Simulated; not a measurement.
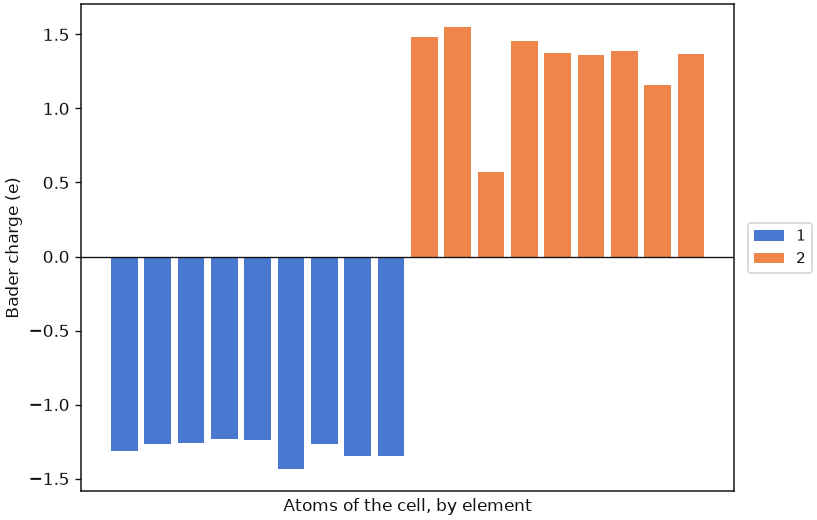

Bader charges of the atoms (positive: electrons lost).

Structure: LaSe (amorphous cell), 18 atoms in the cell.

Computed with an electronic-structure code: DFT PBE, scalar-relativistic, plane waves, PAW, no spin polarisation, 2×2×2 k mesh, 420 eV cutoff, Gaussian smearing of 0.05 eV.

> Which number is which element?

1 is Se; 2 is La. The Bader charges are La from +0.57 to +1.55 e and Se from −1.44 to −1.23 e.

The atoms aren't at rest in this cell (largest force 0.5 eV/Å), so the relaxed material can differ.

Cost: the PBE single point behind this (18 atoms in its input) took 33 s of wall time on 8 threads of Arm Neoverse V1, with a peak memory of 4.2 GiB. The host was shared, and the program was a development build.
